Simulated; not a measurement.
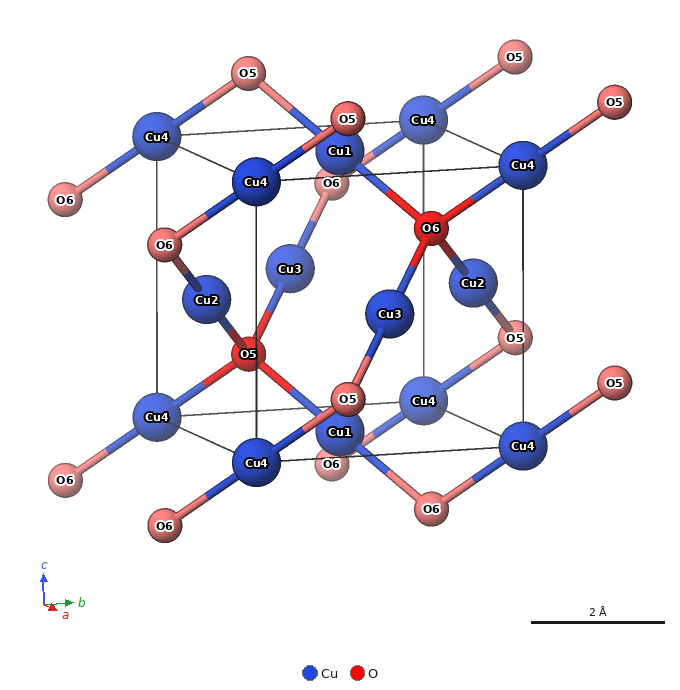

Fig. 1: The structure (ball-and-stick view of the cell of the calculation, seen slightly off an axis; neighbours outside the cell are drawn fainter; atoms are numbered from 1 in the order of the input). Near neighbours in the crystal (not all of them lie inside the picture): Cu has 2 O at 1.86 Å; O has 4 Cu at 1.86 Å.

# What a change does: band-structure calculation on Cu₂O

System: Cu₂O (R-3m, 6 atoms in the cell).
Method of run A: DFT PBE+U, scalar-relativistic, plane waves, PAW, Ueff = 4 eV on Cu d, no spin polarisation.

The structure was made by a generator, so it may or may not be a known phase. Text and figures count atoms from 1; the logs count them from 0 in places.

### The input, run A
```yaml
crystal:
  lattice:
    - [3.0423277033, 1.7564887185, 2.4772889425]
    - [-3.0423277033, 1.7564887185, 2.4772889425]
    - [0.0, -3.512977437, 2.4772889425]
  atoms:
    - { symbol: Cu, position: [0.5, 0.5, 0.0] }
    - { symbol: Cu, position: [0.5, 0.0, 0.5] }
    - { symbol: Cu, position: [0.0, 0.5, 0.5] }
    - { symbol: Cu, position: [0.0, 0.0, 0.0] }
    - { symbol: O, position: [0.2504117218, 0.2504117218, 0.2504117218] }
    - { symbol: O, position: [0.7495882782, 0.7495882782, 0.7495882782] }
basis:
  ecutwfc: 420
kpoints:
  mp_grid: { grid: [12, 12, 12] }
  band_path:
    path:
      - [[0.0, 0.0, 0.0], [0.5, 0.0, 0.0], [0.5, -0.5, 0.5], [0.4981879, -0.5018121, 0.4981879]]
      - [[0.4981879, 0.4981879, 0.4981879], [0.0, 0.0, 0.0], [0.5, -0.5, 0.0]]
    npoints: 14
hamiltonian:
  xc: pbe
  hubbard: { sites: [{ species: Cu, l: d, u_eff: 4.0 }] }
scf:
  occupations: { method: gaussian, width: 0.02 }
  n_extra_bands: 15
output:
  forces: true
  stress: true
  eigenvalues: true
  populations: true
  dos: { projected: true, de: 0.02, nscf_kmesh: { grid: [18, 18, 18] } }
  bader: true
  write_density: true
  write_potential: true
  elf: true
  volumetric_format: npy
```

Launched with:
```bash
dft run input.yaml --threads 1 --pin off --max-ram 2560MiB --backend cpu --events-out ev --progress --plain --runs-dir out
```

Hardware: 1 thread of Arm Neoverse V1, 24 GiB of memory available, shared host.

### Output, shortened to warnings, some set-up lines, iterations and results (run A)
```
Basis set: ecut = 420 eV, 1551 PW (Γ), exchange–correlation on 60×60×60 points (8 copies of the dense FFT grid, shifted against one another)
Symmetry: 12 space group operations
k-points: 189 of 1728
Initial density: superposition of atomic densities (chi_scale 0.1, normalization cell, long waves of neutral atoms under a Hubbard term (reshape's long-wave potential 0.00 eV rms, cloud 1.98 Å wide))
[...]
SCF iter   1: F=—  HF=-27630.797248 eV  |F-HF|=—  |Δ(HF+E_count)|=         —  Δρ=5.93e-2  dr2=1.82e0  ethr=2.05e-3  ⟨swp⟩=1.3  Hψ=51806  notcnv=0
SCF iter   2: F=—  HF=-27630.739406 eV  |F-HF|=—  |Δ(HF+E_count)|=   5.78e-2  Δρ=3.57e-2  dr2=4.22e-1  ethr=2.05e-3  ⟨swp⟩=2.5  Hψ=19770  notcnv=0  defer=4
SCF iter   3: F=—  HF=-27630.826685 eV  |F-HF|=—  |Δ(HF+E_count)|=   8.73e-2  Δρ=1.18e-2  dr2=4.28e-2  ethr=4.80e-4  ⟨swp⟩=2.1  Hψ=18307  notcnv=0  defer=1550
SCF iter   4: F=—  HF=-27630.862539 eV  |F-HF|=—  |Δ(HF+E_count)|=   3.59e-2  Δρ=1.71e-2  dr2=1.20e-1  ethr=4.87e-5  ⟨swp⟩=2.9  Hψ=19781  notcnv=0  defer=1550
SCF iter   5: F=—  HF=-27630.848296 eV  |F-HF|=—  |Δ(HF+E_count)|=   1.42e-2  Δρ=3.78e-3  dr2=8.28e-3  ethr=4.87e-5  ⟨swp⟩=2.0  Hψ=18855  notcnv=0  defer=1550
SCF iter   6: F=—  HF=-27630.846985 eV  |F-HF|=—  |Δ(HF+E_count)|=   1.31e-3  Δρ=5.95e-4  dr2=2.51e-4  ethr=9.40e-6  ⟨swp⟩=2.0  Hψ=15071  notcnv=0  defer=1550
SCF iter   7: F=—  HF=-27630.847236 eV  |F-HF|=—  |Δ(HF+E_count)|=   2.51e-4  Δρ=5.38e-4  dr2=1.59e-4  ethr=2.85e-7  ⟨swp⟩=2.0  Hψ=17370  notcnv=0  defer=1550
SCF iter   8: F=—  HF=-27630.847224 eV  |F-HF|=—  |Δ(HF+E_count)|=   1.22e-5  Δρ=3.42e-4  dr2=6.15e-5  ethr=1.80e-7  ⟨swp⟩=2.0  Hψ=17917  notcnv=0  defer=1550
SCF iter   9: F=—  HF=-27630.847218 eV  |F-HF|=—  |Δ(HF+E_count)|=   6.19e-6  Δρ=1.25e-4  dr2=8.46e-6  ethr=6.98e-8  ⟨swp⟩=2.6  Hψ=13948  notcnv=0  defer=1550
SCF iter  10: F=—  HF=-27630.847220 eV  |F-HF|=—  |Δ(HF+E_count)|=   2.25e-6  Δρ=2.01e-5  dr2=2.30e-7  ethr=9.61e-9  ⟨swp⟩=2.0  Hψ=14189  notcnv=0  defer=1550
SCF iter  11: F=-27630.847220 eV  HF=-27630.847220 eV  |F-HF|=2.12e-9  |Δ(HF+E_count)|=   1.14e-7  Δρ=2.36e-6  dr2=4.00e-9  ethr=1.14e-10  ⟨swp⟩=11.6  Hψ=74624  notcnv=0
SCF 1 converged in 11 iterations: F = -27630.847220 eV  dr2 = 4.00e-9
NSCF: frozen V_eff on 72 k-points
NSCF: frozen V_eff on 580 k-points
SCF converged after 11 iterations
Free energy (F): -27630.847220 eV
Harris-Foulkes:  -27630.847220 eV  (|F-HF|=2.12e-9)
Internal energy: -27630.847220 eV  (E = F + TS)
E sigma→0 (E₀):  -27630.847220 eV
Fermi energy:    10.177156 eV
--- Per-component energies (eV) ---
  E_band       = -1905.460731
  E_kinetic    = 1547.116890
  E_local      = -19978.679700  (includes V_loc(G=0)·N_el)
  E_nonlocal   = 1695.443267
  E_hartree    = 8739.123475
  E_xc         = -496.931073
  E_vxc        = -638.668554  (∫ρ·V_xc dr)
  E_hubbard    = 1.904200  (on-site DFT+U / exact-exchange correction)
  E_vhub       = -74.067995  (the Hubbard potential's part of the band-sum identity)
  E_paw        = -6998.559242  (= ΣΔE_a)
  E_vpaw       = -1934.853711  (= ΣTr[D̂ρ^β])
  E_aug_tail   = 0.005536  (compensation charges beyond the density's cutoff)
  E_ewald      = -12140.270574
  E_smearing   = -0.000000  (= −TS)
  E_closure    = 0.000000  (closes the sum)
  Σ components = -27630.847220   (vs F -27630.847220, Δ=0.00e0)
--- Forces (eV/Å), atoms counted from 1 ---
  atom   1  Cu    -0.00000000     0.00000000     0.00000000
  atom   2  Cu     0.00000000    -0.00000000    -0.00000000
  atom   3  Cu     0.00000000    -0.00000000    -0.00000000
  atom   4  Cu    -0.00000000     0.00000000    -0.00000000
  atom   5  O      0.00000000    -0.00000000     0.00203056
  atom   6  O      0.00000000     0.00000000    -0.00203056
  max |Σ_I F_I| component: 4.63e-18 eV/Å
--- Stress (GPa, compression-positive) ---
        2.435675      -0.000000       0.000000
       -0.000000       2.435675       0.000000
        0.000000       0.000000       2.465588
  P = ⅓ Tr σ = 2.4456 GPa (24.456 kbar)
Occupation matrices written to [file]
--- Löwdin populations: 6 sites ---
  site symbol       q [e]
     0     Cu     18.4619
     1     Cu     18.4619
     2     Cu     18.4619
     3     Cu     18.4619
     4      O      6.9235
     5      O      6.9235
  spilling = 0.003469 (of n_electrons = 88.000000)
--- Bader charges: 6 sites ---
  site symbol  charge [e]  shift [e]
     0     Cu      0.5305     0.0048
     1     Cu      0.5305     0.0048
     2     Cu      0.5305     0.0048
     3     Cu      0.5304     0.0048
     4      O     -1.0609     0.0095
     5      O     -1.0609     0.0095
  estimated error of the sums over rays = 4.1e-4 e
```

The input of run B differs as follows (lines with − go, lines with + come):
```diff
-  hubbard: { sites: [{ species: Cu, l: d, u_eff: 4.0 }] }
-  write_density: true
-  write_potential: true
-  elf: true
-  volumetric_format: npy
```

Predict how the results change.

The total energies belong to different models, so their difference says nothing on which is more stable or more accurate. The gap on the mesh goes from 0.73 to 0.47 eV. The pressure goes from 2.45 to −0.03 GPa. The SCF takes 8 iterations against 11. The two runs start from different initial densities, which also moves the count.

### Output, shortened to warnings, some set-up lines, iterations and results (run B)
```
Basis set: ecut = 420 eV, 1551 PW (Γ), exchange–correlation on 60×60×60 points (8 copies of the dense FFT grid, shifted against one another)
Symmetry: 12 space group operations
k-points: 189 of 1728
Initial density: superposition of atomic densities (neutral atoms: chi_scale 0, normalization atom), corrected by the library's trained network
[...]
SCF iter   1: F=—  HF=-27632.990633 eV  |F-HF|=—  |Δ(HF+E_count)|=         —  Δρ=1.69e-3  dr2=1.14e-3  ethr=1.77e-3  ⟨swp⟩=6.0  Hψ=41608  notcnv=0  defer=49
SCF iter   2: F=—  HF=-27632.991436 eV  |F-HF|=—  |Δ(HF+E_count)|=   8.03e-4  Δρ=7.03e-4  dr2=2.13e-4  ethr=1.30e-6  ⟨swp⟩=3.3  Hψ=23161  notcnv=0  defer=1317
SCF iter   3: F=—  HF=-27632.991607 eV  |F-HF|=—  |Δ(HF+E_count)|=   1.72e-4  Δρ=9.08e-4  dr2=3.71e-4  ethr=2.42e-7  ⟨swp⟩=2.0  Hψ=18471  notcnv=0  defer=1317
SCF iter   4: F=—  HF=-27632.991605 eV  |F-HF|=—  |Δ(HF+E_count)|=   2.47e-6  Δρ=1.68e-4  dr2=1.47e-5  ethr=2.42e-7  ⟨swp⟩=2.0  Hψ=13412  notcnv=0  defer=1317
SCF iter   5: F=—  HF=-27632.991776 eV  |F-HF|=—  |Δ(HF+E_count)|=   1.71e-4  Δρ=1.47e-4  dr2=1.32e-5  ethr=1.67e-8  ⟨swp⟩=2.0  Hψ=14895  notcnv=0  defer=1317
SCF iter   6: F=—  HF=-27632.991776 eV  |F-HF|=—  |Δ(HF+E_count)|=   5.13e-7  Δρ=1.06e-4  dr2=6.50e-6  ethr=1.50e-8  ⟨swp⟩=2.0  Hψ=13723  notcnv=0  defer=1317
SCF iter   7: F=—  HF=-27632.991775 eV  |F-HF|=—  |Δ(HF+E_count)|=   7.35e-7  Δρ=4.90e-5  dr2=1.16e-6  ethr=7.39e-9  ⟨swp⟩=2.0  Hψ=14647  notcnv=0  defer=1317
SCF iter   8: F=-27632.991775 eV  HF=-27632.991775 eV  |F-HF|=2.40e-8  |Δ(HF+E_count)|=   1.95e-7  Δρ=9.47e-6  dr2=6.26e-8  ethr=1.14e-10  ⟨swp⟩=7.2  Hψ=54105  notcnv=0
SCF 1 converged in 8 iterations: F = -27632.991775 eV  dr2 = 6.26e-8
NSCF: frozen V_eff on 72 k-points
NSCF: frozen V_eff on 580 k-points
SCF converged after 8 iterations
Free energy (F): -27632.991775 eV
Harris-Foulkes:  -27632.991775 eV  (|F-HF|=2.40e-8)
Internal energy: -27632.991775 eV  (E = F + TS)
E sigma→0 (E₀):  -27632.991775 eV
Fermi energy:    10.769689 eV
--- Per-component energies (eV) ---
  E_band       = -1862.231327
  E_kinetic    = 1543.047586
  E_local      = -19927.831218  (includes V_loc(G=0)·N_el)
  E_nonlocal   = 1677.268994
  E_hartree    = 8695.359787
  E_xc         = -497.789479
  E_vxc        = -639.815140  (∫ρ·V_xc dr)
  E_paw        = -6982.782420  (= ΣΔE_a)
  E_vpaw       = -1905.613576  (= ΣTr[D̂ρ^β])
  E_aug_tail   = 0.005550  (compensation charges beyond the density's cutoff)
  E_ewald      = -12140.270574
  E_smearing   = -0.000000  (= −TS)
  E_closure    = 0.000000  (closes the sum)
  Σ components = -27632.991775   (vs F -27632.991775, Δ=0.00e0)
--- Forces (eV/Å), atoms counted from 1 ---
  atom   1  Cu     0.00000000     0.00000000     0.00000000
  atom   2  Cu     0.00000000     0.00000000    -0.00000000
  atom   3  Cu     0.00000000     0.00000000    -0.00000000
  atom   4  Cu     0.00000000    -0.00000000     0.00000000
  atom   5  O      0.00000000    -0.00000000    -0.00000501
  atom   6  O      0.00000000     0.00000000     0.00000501
  max |Σ_I F_I| component: 4.63e-18 eV/Å
--- Stress (GPa, compression-positive) ---
       -0.041420      -0.000000      -0.000000
       -0.000000      -0.041420      -0.000000
       -0.000000      -0.000000       0.001511
  P = ⅓ Tr σ = -0.0271 GPa (-0.271 kbar)
--- Löwdin populations: 6 sites ---
  site symbol       q [e]
     0     Cu     18.4442
     1     Cu     18.4442
     2     Cu     18.4442
     3     Cu     18.4441
     4      O      6.9321
     5      O      6.9321
  spilling = 0.004082 (of n_electrons = 88.000000)
--- Bader charges: 6 sites ---
  site symbol  charge [e]  shift [e]
     0     Cu      0.5410     0.0049
     1     Cu      0.5410     0.0049
     2     Cu      0.5410     0.0049
     3     Cu      0.5411     0.0049
     4      O     -1.0821     0.0098
     5      O     -1.0821     0.0098
  estimated error of the sums over rays = 4.7e-4 e
```

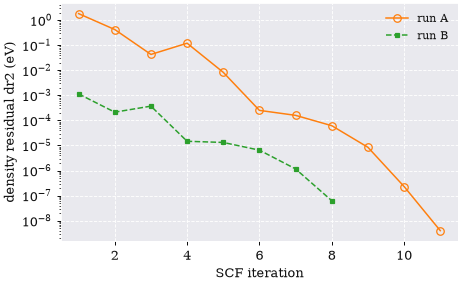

Fig. 2: Convergence of the two runs: density residual dr2 against the SCF iteration. Run A takes 11 iterations in all, and run B takes 8.

### The two runs side by side

```tsv
quantity	run A	run B
outcome	converged	converged
free energy per atom (eV)	−4605.1412	−4605.4986
gap on the mesh (eV)	0.73	0.47
pressure (GPa)	2.45	−0.03
largest force (eV/Å)	0.002	0.000
SCF iterations	11	8
irreducible k-points	189	189
plane waves at Γ	1551	1551
wall time (shared host)	4.7 min	3.6 min
```
